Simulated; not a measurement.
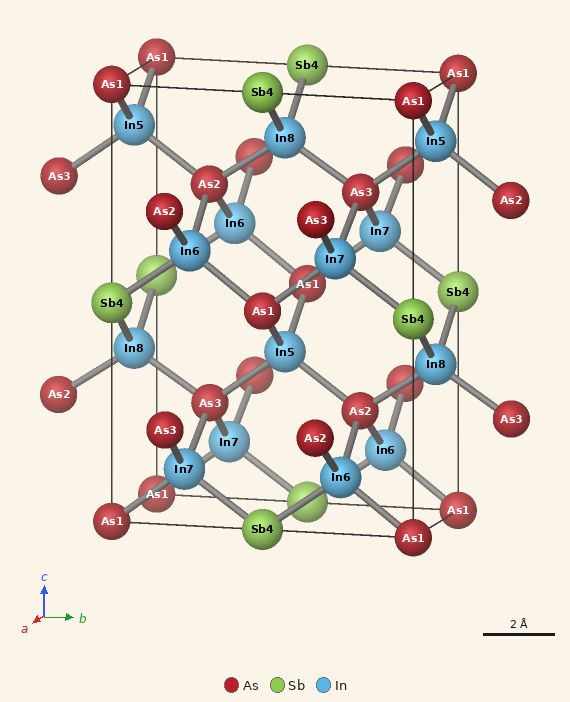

**Figure 1.** The starting structure (ball-and-stick view of the cell 2 times as large as that of the calculation, set on its symmetry axes, seen slightly off an axis; bonded neighbours outside the cell are drawn too; atoms are numbered from 1 in the order of the input). An atom can appear more than once, as a periodic image.

Geometry relaxation of In₄SbAs₃ (part 1 of 2)

In₄SbAs₃ (Amm2, 8 atoms in the cell), computed with DFT, r2SCAN, plane waves, PAW, no spin polarisation.

The structure was built on a prototype by a generator; it need not be a known phase. The geometry comes from this level: PBE. Figures and captions count atoms from 1; the log counts them from 0 in places.

The program's output:
```
Engine: dft, aarch64-unknown-linux-gnu
Pseudopotentials: kind: paw
Pseudopotential: As, paw, valence charge 15, recommended cutoff 500 eV (meta_gga), As.paw
Pseudopotential: Sb, paw, valence charge 15, recommended cutoff 500 eV (meta_gga), Sb.paw
Pseudopotential: In, paw, valence charge 13, recommended cutoff 500 eV (meta_gga), In.paw
Functional definition: r2SCAN
  parameter k0 = 0.174
  parameter k1 = 0.065
  parameter a1 = 4.9479
  exchange = r2scan_x(k0 = k0, k1 = k1, a1 = a1)
  correlation = r2scan_c
Crystal: 8 atoms, lattice volume = 250.404 Å³
Basis set: ecut = 500 eV, 6359 PW (Γ), exchange–correlation on 144×240×240 points (64 copies of the dense FFT grid, shifted against one another)
Bands: 68, of which v1, the nominal top of the filled ones, is band 56 counted from 1 (55 counted from 0)
Symmetry: 4 space group operations
Space group: Amm2 (ITA 38), of the structure as read, at distance tolerance 6.3e-5 Å
k-points: 28 of 96 (time reversal used)
Non-local potential: As, projectors of the file, l = 0: 2, l = 1: 2, l = 2: 3, l = 3: 1
Non-local potential: Sb, projectors of the file, l = 0: 2, l = 1: 2, l = 2: 2, l = 3: 2
Non-local potential: In, projectors of the file, l = 0: 2, l = 1: 2, l = 2: 2, l = 3: 2
PAW form: soft (Blöchl's): semilocal exchange-correlation on the pseudo side does not see the compensation charge
PAW frozen core: As, regenerated for the run's functional (the file was generated under x = pbe(κ = 0.804, μ = 0.2195149727645171), c = pbe(β = 0.06672455060314922))
PAW frozen core: Sb, regenerated for the run's functional (the file was generated under x = pbe(κ = 0.804, μ = 0.2195149727645171), c = pbe(β = 0.06672455060314922))
PAW frozen core: In, regenerated for the run's functional (the file was generated under x = pbe(κ = 0.804, μ = 0.2195149727645171), c = pbe(β = 0.06672455060314922))
PAW one-centre angular grid: As, 590 points (default); XC on 160 Gauss nodes
PAW one-centre angular grid: Sb, 590 points (default); XC on 160 Gauss nodes
PAW one-centre angular grid: In, 590 points (default); XC on 289 of its mesh's 2783 points in the sphere
Initial density: superposition of atomic densities (neutral atoms: chi_scale 0, normalization atom), corrected by the library's trained network
Initial wavefunctions: pseudopotential atomic-orbital guess
Functional: x = r2scan, c = r2scan; τ floored in thin density (d = 2e-4 eV/Å³)
SCF iter   1: F=—  HF=-43542.716253 eV  |F-HF|=—  |Δ(HF+E_count)|=         —  Δρ=5.89e-3  dr2=5.49e-2  dr2_τ=2.47e-2  ethr=1.77e-3  ⟨swp⟩=6.6  Hψ=7779  notcnv=0  defer=10
preconditioner: auto → Resta (q_TF=auto, 2.386 Å⁻¹)  ε∞=2.9  [insulator: Δε(μ)=0.094 eV  Ē_g=14.280 eV  σ=0.020 eV  W_gap=0.82  n_scr=56 (ndim 8)  ℏωp=19.9 eV  f_vac=0.125  D(μ)=0.20/eV (n_scr^D=0)  ε∞_Penn≈2.9]
SCF iter   2: F=—  HF=-43542.734486 eV  |F-HF|=—  |Δ(HF+E_count)|=   1.82e-2  Δρ=2.42e-3  dr2=1.10e-2  dr2_τ=3.12e-4  ethr=4.90e-5  ⟨swp⟩=3.0  Hψ=4063  notcnv=0  defer=181
SCF iter   3: F=—  HF=-43542.735082 eV  |F-HF|=—  |Δ(HF+E_count)|=   5.96e-4  Δρ=8.03e-4  dr2=1.82e-3  dr2_τ=2.35e-5  ethr=9.81e-6  ⟨swp⟩=3.0  Hψ=3306  notcnv=0  defer=181
SCF iter   4: F=—  HF=-43542.735308 eV  |F-HF|=—  |Δ(HF+E_count)|=   2.26e-4  Δρ=2.00e-4  dr2=1.55e-4  dr2_τ=3.65e-6  ethr=1.63e-6  ⟨swp⟩=2.0  Hψ=3290  notcnv=0  defer=181
SCF iter   5: F=—  HF=-43542.735315 eV  |F-HF|=—  |Δ(HF+E_count)|=   7.08e-6  Δρ=7.26e-5  dr2=1.61e-5  dr2_τ=2.85e-7  ethr=1.38e-7  ⟨swp⟩=2.0  Hψ=3291  notcnv=0  defer=181
SCF iter   6: F=—  HF=-43542.735401 eV  |F-HF|=—  |Δ(HF+E_count)|=   8.56e-5  Δρ=1.55e-5  dr2=1.08e-6  dr2_τ=1.54e-8  ethr=1.44e-8  ⟨swp⟩=2.0  Hψ=2872  notcnv=0  defer=181
SCF iter   7: F=—  HF=-43542.735401 eV  |F-HF|=—  |Δ(HF+E_count)|=   1.07e-7  Δρ=5.72e-6  dr2=1.01e-7  dr2_τ=1.87e-9  ethr=9.66e-10  ⟨swp⟩=2.0  Hψ=2872  notcnv=0  defer=181
SCF iter   8: F=-43542.735401 eV  HF=-43542.735401 eV  |F-HF|=4.88e-9  |Δ(HF+E_count)|=   6.58e-8  Δρ=1.66e-6  dr2=1.33e-8  dr2_τ=3.96e-10  ethr=8.93e-11  ⟨swp⟩=8.1  Hψ=11237  notcnv=0
SCF 1 converged in 8 iterations: F = -43542.735401 eV  dr2 = 1.33e-8
  greatest PAW one-centre occupation: 0.999 electrons in one spin orbital (limit 2), on the As atom at site 0 (counted from 0), in its partial waves of l = 2
relax step   1: F+E_penalty+E_count = -43542.73540112 eV  Δ(F+E_penalty+E_count) = +0.000e0 eV  max|allowed force component| = 2.924e-2 eV/Å  Δτ_max = 0.0000 Å  P = -1.811 GPa  Ω = 250.404 Å³  (8 SCF iters, dr2 threshold 1.00e-7 eV, accepted)
Crystal: 8 atoms, lattice volume = 233.345 Å³
Basis set: ecut = 500 eV, 5903 PW (Γ), exchange–correlation on 144×240×240 points (64 copies of the dense FFT grid, shifted against one another)
Initial density: handed on by an earlier stage of this run
Initial wavefunctions: those handed on with the density
iter 1 solved again at ethr=1.10e-5 eV; its pass at ethr=3.10e-3 eV (dr2=1.23e-2 eV) is discarded
SCF iter   1: F=—  HF=-43542.424449 eV  |F-HF|=—  |Δ(HF+E_count)|=         —  Δρ=1.65e-3  dr2=1.13e-2  dr2_τ=1.16e-1  ethr=1.10e-5  ⟨swp⟩=3.5  Hψ=9135  notcnv=0
preconditioner: auto → Resta (q_TF=auto, 2.414 Å⁻¹)  ε∞=3.0  [insulator: Δε(μ)=0.097 eV  Ē_g=14.522 eV  σ=0.020 eV  W_gap=0.84  n_scr=56 (ndim 8)  ℏωp=20.6 eV  f_vac=0.081  D(μ)=0.17/eV (n_scr^D=0)  ε∞_Penn≈3.0]
SCF iter   2: F=—  HF=-43542.743030 eV  |F-HF|=—  |Δ(HF+E_count)|=   3.19e-1  Δρ=1.71e-3  dr2=1.05e-2  dr2_τ=6.46e-5  ethr=1.01e-5  ⟨swp⟩=4.2  Hψ=3957  notcnv=0
SCF iter   3: F=—  HF=-43542.742443 eV  |F-HF|=—  |Δ(HF+E_count)|=   5.87e-4  Δρ=7.91e-4  dr2=1.96e-3  dr2_τ=2.32e-5  ethr=9.33e-6  ⟨swp⟩=2.0  Hψ=2656  notcnv=0
SCF iter   4: F=—  HF=-43542.742764 eV  |F-HF|=—  |Δ(HF+E_count)|=   3.21e-4  Δρ=2.32e-4  dr2=1.03e-4  dr2_τ=4.57e-6  ethr=1.75e-6  ⟨swp⟩=2.0  Hψ=3736  notcnv=0
SCF iter   5: F=—  HF=-43542.742747 eV  |F-HF|=—  |Δ(HF+E_count)|=   1.71e-5  Δρ=1.92e-4  dr2=1.15e-4  dr2_τ=1.16e-6  ethr=9.23e-8  ⟨swp⟩=2.0  Hψ=3472  notcnv=0
SCF iter   6: F=—  HF=-43542.742735 eV  |F-HF|=—  |Δ(HF+E_count)|=   1.19e-5  Δρ=6.60e-5  dr2=1.67e-5  dr2_τ=1.08e-7  ethr=9.23e-8  ⟨swp⟩=2.0  Hψ=2156  notcnv=0
SCF iter   7: F=—  HF=-43542.742734 eV  |F-HF|=—  |Δ(HF+E_count)|=   1.33e-6  Δρ=3.11e-5  dr2=3.10e-6  dr2_τ=2.64e-8  ethr=1.49e-8  ⟨swp⟩=2.0  Hψ=2296  notcnv=0
SCF iter   8: F=-43542.742733 eV  HF=-43542.742734 eV  |F-HF|=1.71e-7  |Δ(HF+E_count)|=   9.36e-9  Δρ=1.35e-5  dr2=6.21e-7  dr2_τ=3.91e-9  ethr=7.14e-10  ⟨swp⟩=9.9  Hψ=13742  notcnv=0
SCF 2 converged in 8 iterations: F = -43542.742733 eV  dr2 = 6.21e-7
  Residual-converged pass: ⟨swp⟩=1.1  Hψ=2018  notcnv=0  max |occ|·‖R‖ = 7.0e-9 eV (tolerance 1.0e-8 eV)  dr2=6.21e-7  dr2_τ=3.91e-9  dr2_onsite=4.98e-8  max |Δocc| = 2.1e-11
relax step   2: F+E_penalty+E_count = -43542.74273340 eV  Δ(F+E_penalty+E_count) = -7.332e-3 eV  max|allowed force component| = 1.153e-1 eV/Å  Δτ_max = 0.0051 Å  P = +1.936 GPa  Ω = 233.345 Å³  energy of the carried Pulay correction = +1.361e-3 eV  (8 SCF iters, dr2 threshold 8.00e-7 eV, accepted)
Crystal: 8 atoms, lattice volume = 241.808 Å³
Basis set: ecut = 500 eV, 6095 PW (Γ), exchange–correlation on 144×240×240 points (64 copies of the dense FFT grid, shifted against one another)
iter 1 solved again at ethr=3.88e-6 eV; its pass at ethr=3.10e-3 eV (dr2=4.35e-3 eV) is discarded
SCF iter   1: F=—  HF=-43542.695161 eV  |F-HF|=—  |Δ(HF+E_count)|=         —  Δρ=1.08e-3  dr2=4.14e-3  dr2_τ=3.65e-2  ethr=3.88e-6  ⟨swp⟩=3.9  Hψ=9416  notcnv=0
preconditioner: auto → Resta (q_TF=auto, 2.400 Å⁻¹)  ε∞=3.0  [insulator: Δε(μ)=0.114 eV  Ē_g=14.344 eV  σ=0.020 eV  W_gap=0.89  n_scr=56 (ndim 8)  ℏωp=20.3 eV  f_vac=0.114  D(μ)=0.13/eV (n_scr^D=0)  ε∞_Penn≈3.0]
SCF iter   2: F=—  HF=-43542.789332 eV  |F-HF|=—  |Δ(HF+E_count)|=   9.42e-2  Δρ=9.56e-4  dr2=3.38e-3  dr2_τ=3.63e-5  ethr=3.70e-6  ⟨swp⟩=3.5  Hψ=3998  notcnv=0
SCF iter   3: F=—  HF=-43542.789018 eV  |F-HF|=—  |Δ(HF+E_count)|=   3.14e-4  Δρ=5.07e-4  dr2=8.59e-4  dr2_τ=7.49e-6  ethr=3.02e-6  ⟨swp⟩=2.0  Hψ=2102  notcnv=0
SCF iter   4: F=—  HF=-43542.789090 eV  |F-HF|=—  |Δ(HF+E_count)|=   7.25e-5  Δρ=1.20e-4  dr2=3.10e-5  dr2_τ=1.81e-6  ethr=7.67e-7  ⟨swp⟩=2.0  Hψ=3472  notcnv=0
SCF iter   5: F=—  HF=-43542.789143 eV  |F-HF|=—  |Δ(HF+E_count)|=   5.31e-5  Δρ=1.01e-4  dr2=3.25e-5  dr2_τ=4.08e-7  ethr=2.76e-8  ⟨swp⟩=2.0  Hψ=3473  notcnv=0
SCF iter   6: F=—  HF=-43542.789140 eV  |F-HF|=—  |Δ(HF+E_count)|=   3.13e-6  Δρ=3.43e-5  dr2=4.43e-6  dr2_τ=3.74e-8  ethr=2.76e-8  ⟨swp⟩=2.0  Hψ=2111  notcnv=0
SCF iter   7: F=—  HF=-43542.789140 eV  |F-HF|=—  |Δ(HF+E_count)|=   2.80e-7  Δρ=1.60e-5  dr2=8.52e-7  dr2_τ=5.86e-9  ethr=3.96e-9  ⟨swp⟩=2.0  Hψ=2234  notcnv=0
SCF iter   8: F=-43542.789140 eV  HF=-43542.789140 eV  |F-HF|=2.36e-8  |Δ(HF+E_count)|=   2.95e-8  Δρ=5.37e-6  dr2=9.63e-8  dr2_τ=7.40e-10  ethr=7.14e-10  ⟨swp⟩=9.5  Hψ=11854  notcnv=0
SCF 3 converged in 8 iterations: F = -43542.789140 eV  dr2 = 9.63e-8
relax step   3: F+E_penalty+E_count = -43542.78913970 eV  Δ(F+E_penalty+E_count) = -4.641e-2 eV  max|allowed force component| = 2.545e-2 eV/Å  Δτ_max = 0.0097 Å  P = -0.119 GPa  Ω = 241.808 Å³  energy of the carried Pulay correction = +6.738e-4 eV  (8 SCF iters, dr2 threshold 8.00e-7 eV, accepted)
Crystal: 8 atoms, lattice volume = 241.342 Å³
Basis set: ecut = 500 eV, 6059 PW (Γ), exchange–correlation on 144×240×240 points (64 copies of the dense FFT grid, shifted against one another)
iter 1 solved again at ethr=1.18e-7 eV; its pass at ethr=3.10e-3 eV (dr2=1.32e-4 eV) is discarded
SCF iter   1: F=—  HF=-43542.788459 eV  |F-HF|=—  |Δ(HF+E_count)|=         —  Δρ=2.11e-4  dr2=1.34e-4  dr2_τ=8.01e-4  ethr=1.18e-7  ⟨swp⟩=3.0  Hψ=7647  notcnv=0
preconditioner: auto → Resta (q_TF=auto, 2.401 Å⁻¹)  ε∞=3.0  [insulator: Δε(μ)=0.112 eV  Ē_g=14.363 eV  σ=0.020 eV  W_gap=0.88  n_scr=56 (ndim 8)  ℏωp=20.3 eV  f_vac=0.105  D(μ)=0.13/eV (n_scr^D=0)  ε∞_Penn≈3.0]
SCF iter   2: F=—  HF=-43542.789378 eV  |F-HF|=—  |Δ(HF+E_count)|=   9.19e-4  Δρ=1.00e-4  dr2=2.81e-5  dr2_τ=1.44e-6  ethr=1.18e-7  ⟨swp⟩=2.8  Hψ=2959  notcnv=0
SCF iter   3: F=—  HF=-43542.789449 eV  |F-HF|=—  |Δ(HF+E_count)|=   7.04e-5  Δρ=6.35e-5  dr2=1.02e-5  dr2_τ=1.26e-7  ethr=2.51e-8  ⟨swp⟩=1.2  Hψ=1912  notcnv=0
SCF iter   4: F=—  HF=-43542.789450 eV  |F-HF|=—  |Δ(HF+E_count)|=   1.14e-6  Δρ=7.36e-6  dr2=1.82e-7  dr2_τ=1.28e-8  ethr=9.13e-9  ⟨swp⟩=2.0  Hψ=2278  notcnv=0
SCF iter   5: F=-43542.789450 eV  HF=-43542.789450 eV  |F-HF|=3.09e-9  |Δ(HF+E_count)|=   3.08e-8  Δρ=3.49e-6  dr2=3.97e-8  dr2_τ=7.95e-10  ethr=3.61e-11  ⟨swp⟩=9.0  Hψ=12652  notcnv=0
SCF 4 converged in 5 iterations: F = -43542.789450 eV  dr2 = 3.97e-8
relax step   4: F+E_penalty+E_count = -43542.78944968 eV  Δ(F+E_penalty+E_count) = -3.100e-4 eV  max|allowed force component| = 7.960e-3 eV/Å  Δτ_max = 0.0033 Å  P = -0.011 GPa  Ω = 241.342 Å³  energy of the carried Pulay correction = +7.110e-4 eV  (5 SCF iters, dr2 threshold 4.05e-8 eV, accepted)
Crystal: 8 atoms, lattice volume = 241.287 Å³
Basis set: ecut = 500 eV, 6055 PW (Γ), exchange–correlation on 144×240×240 points (64 copies of the dense FFT grid, shifted against one another)
iter 1 solved again at ethr=9.23e-9 eV; its pass at ethr=3.10e-3 eV (dr2=1.03e-5 eV) is discarded
SCF iter   1: F=—  HF=-43542.789346 eV  |F-HF|=—  |Δ(HF+E_count)|=         —  Δρ=5.33e-5  dr2=1.00e-5  dr2_τ=4.66e-5  ethr=9.23e-9  ⟨swp⟩=3.1  Hψ=7614  notcnv=0
preconditioner: auto → Resta (q_TF=auto, 2.401 Å⁻¹)  ε∞=3.0  [insulator: Δε(μ)=0.110 eV  Ē_g=14.363 eV  σ=0.020 eV  W_gap=0.88  n_scr=56 (ndim 8)  ℏωp=20.3 eV  f_vac=0.105  D(μ)=0.14/eV (n_scr^D=0)  ε∞_Penn≈3.0]
SCF iter   2: F=—  HF=-43542.789469 eV  |F-HF|=—  |Δ(HF+E_count)|=   1.23e-4  Δρ=2.64e-5  dr2=2.08e-6  dr2_τ=8.67e-8  ethr=8.95e-9  ⟨swp⟩=2.3  Hψ=2860  notcnv=0
SCF iter   3: F=—  HF=-43542.789469 eV  |F-HF|=—  |Δ(HF+E_count)|=   5.47e-8  Δρ=1.66e-5  dr2=7.16e-7  dr2_τ=9.48e-9  ethr=1.86e-9  ⟨swp⟩=1.2  Hψ=1915  notcnv=0
SCF iter   4: F=—  HF=-43542.789469 eV  |F-HF|=—  |Δ(HF+E_count)|=   2.88e-8  Δρ=2.13e-6  dr2=1.11e-8  dr2_τ=7.83e-10  ethr=6.39e-10  ⟨swp⟩=3.0  Hψ=3484  notcnv=0
SCF iter   5: F=-43542.789469 eV  HF=-43542.789469 eV  |F-HF|=8.59e-10  |Δ(HF+E_count)|=   7.94e-9  Δρ=1.21e-6  dr2=3.58e-9  dr2_τ=7.80e-11  ethr=3.54e-12  ⟨swp⟩=8.0  Hψ=10584  notcnv=0
SCF 5 converged in 5 iterations: F = -43542.789469 eV  dr2 = 3.58e-9
relax step   5: F+E_penalty+E_count = -43542.78946862 eV  Δ(F+E_penalty+E_count) = -1.894e-5 eV  max|allowed force component| = 4.411e-4 eV/Å  Δτ_max = 0.0009 Å  P = -0.001 GPa  Ω = 241.287 Å³  energy of the carried Pulay correction = +7.153e-4 eV  (5 SCF iters, dr2 threshold 3.96e-9 eV, accepted)
Initial wavefunctions: pseudopotential atomic-orbital guess (no wavefunctions were taken with the density)
iter 1 solved again at ethr=7.84e-8 eV; its pass at ethr=3.10e-3 eV (dr2=8.78e-5 eV) is discarded
SCF iter   1: F=—  HF=-43542.788755 eV  |F-HF|=—  |Δ(HF+E_count)|=         —  Δρ=2.16e-5  dr2=1.47e-7  dr2_τ=8.88e-7  ethr=7.84e-8  ⟨swp⟩=3.1  Hψ=13182  notcnv=0
preconditioner: auto → Resta (q_TF=auto, 2.401 Å⁻¹)  ε∞=3.0  [insulator: Δε(μ)=0.111 eV  Ē_g=14.363 eV  σ=0.020 eV  W_gap=0.88  n_scr=56 (ndim 8)  ℏωp=20.3 eV  f_vac=0.105  D(μ)=0.13/eV (n_scr^D=0)  ε∞_Penn≈3.0]
SCF iter   2: F=—  HF=-43542.788839 eV  |F-HF|=—  |Δ(HF+E_count)|=   8.39e-5  Δρ=1.11e-5  dr2=4.33e-8  dr2_τ=1.93e-8  ethr=1.32e-10  ⟨swp⟩=2.0  Hψ=3473  notcnv=0
SCF iter   3: F=—  HF=-43542.788839 eV  |F-HF|=—  |Δ(HF+E_count)|=   1.95e-7  Δρ=1.94e-6  dr2=1.83e-9  dr2_τ=6.72e-10  ethr=3.86e-11  ⟨swp⟩=2.0  Hψ=2912  notcnv=0
SCF iter   4: F=-43542.788839 eV  HF=-43542.788839 eV  |F-HF|=2.91e-11  |Δ(HF+E_count)|=   6.66e-9  Δρ=1.43e-7  dr2=5.16e-11  dr2_τ=2.53e-12  ethr=1.00e-12  ⟨swp⟩=6.3  Hψ=10367  notcnv=0
SCF 6 converged in 4 iterations: F = -43542.788839 eV  dr2 = 5.16e-11
relax step   6: F+E_penalty+E_count = -43542.78883870 eV  Δ(F+E_penalty+E_count) = +6.299e-4 eV  max|allowed force component| = 4.469e-4 eV/Å  Δτ_max = 0.0000 Å  P = -0.004 GPa  Ω = 241.287 Å³  stress off target by 4.19e-3 GPa  SCF on the basis re-selected at this cell (its energy is not comparable with the rows above)  (4 SCF iters)
```

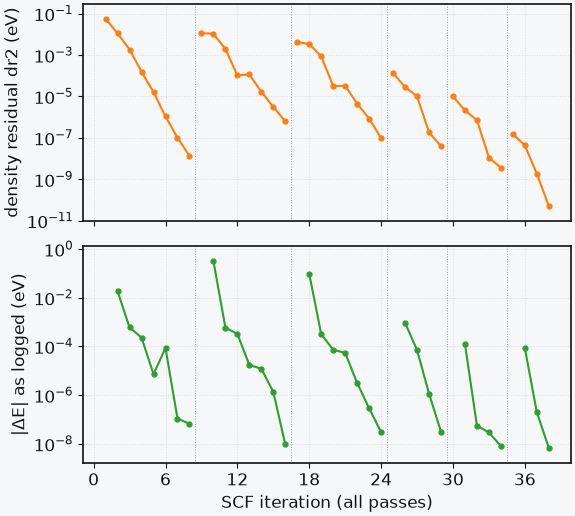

**Figure 2.** Convergence of the self-consistent field: density residual dr2 and size of the energy change against the SCF iteration. The dotted lines part the SCF passes of the relaxation: geometry steps, rejected trials and re-solves on a re-selected basis. The 6 passes take 4 to 8 iterations each, 38 in all.

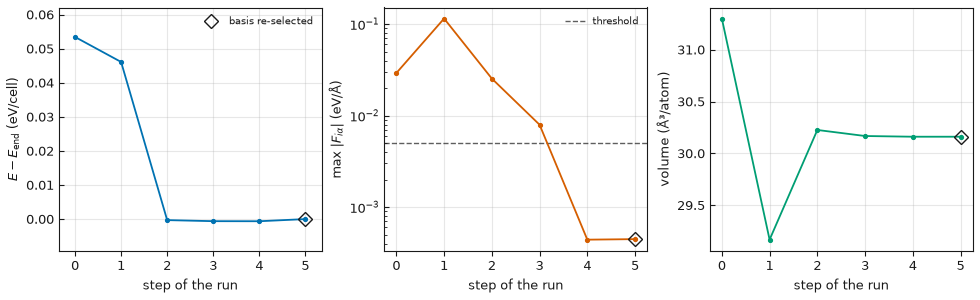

**Figure 3.** Progress of the relaxation, step by step (the first geometry is step 0 here and step 1 in the log).

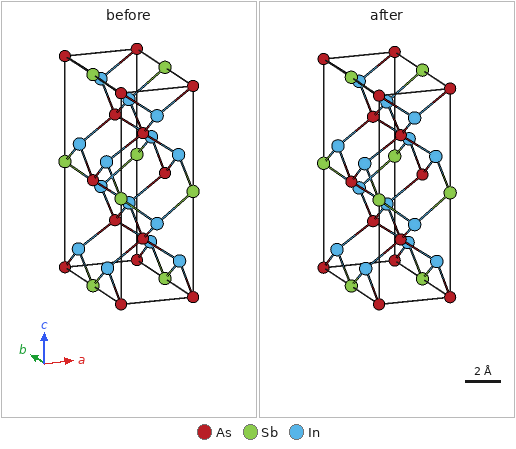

**Figure 4.** Before (left) and after (right) the relaxation, at one scale (ball-and-stick view of the cell 2 times as large as that of the calculation, set on its symmetry axes, seen slightly off an axis). The energy falls by 54.1 meV per cell of the calculation in 4 geometry steps. Largest force component: 0.029 eV/Å at the start, 0.00045 eV/Å at the end. The pressure goes from −1.81 to 0.00 GPa. No atom moves by more than 0.005 Å relative to the cell. The volume changes by −3.6 %, with a 4.456 → 4.400 Å (−1.3 %), b 8.920 → 8.810 Å (−1.2 %), c 12.600 → 12.450 Å (−1.2 %). Distances before and after: As1–In5 2.722 → 2.688 Å, As2–In5 2.731 → 2.697 Å, As2–In6 2.701 → 2.667 Å, Sb4–In6 2.821 → 2.788 Å. The space group stays Amm2 (No. 38). A last SCF at the same geometry on a re-selected plane-wave basis shifts the energy by +0.6 meV per cell of the calculation. (Atoms are counted from 1 in the order of the input.)

```
basis re-selected at this cell: Δ(F+E_penalty+E_count) = +6.299e-4 eV, ΔP = -0.003 GPa vs the last step (what re-selecting the basis moved, of the pressure what is left beyond the Pulay correction that the steps carried, after the strain that the cell walked since its last selection, with what the two solves' SCF thresholds leave and, on support functions, any second-order correction that the steps lacked; it is no measure of the basis error at this ecutwfc). This SCF's stress stands 4.19e-3 GPa from its target on what of the cell is left free (relax.cell.stress_tol is 5.00e-2 GPa) and its largest allowed force component is 4.47e-4 eV/Å (relax.f_tol is 5.00e-3 eV/Å): within both
SCF converged after 4 iterations
Free energy (F): -43542.788839 eV
Harris-Foulkes:  -43542.788839 eV  (|F-HF|=2.91e-11)
Internal energy: -43542.788603 eV  (E = F + TS)
E sigma→0 (E₀):  -43542.788721 eV
Entropy (-TS):   -0.000236 eV (-0.029 meV/atom)
Fermi energy:    7.197144 eV
```

Cost: the r2SCAN relaxation behind this (8 atoms in its input) took 2.4 min of wall time on 4 threads of Arm Neoverse V1, with a peak memory of 1.5 GiB. Command: `dft run input.yaml --threads 4 --pin off --max-ram 6451MiB --backend cpu --events-out ev --progress --plain --runs-dir out`. The host was shared with other jobs. The program was a development build.
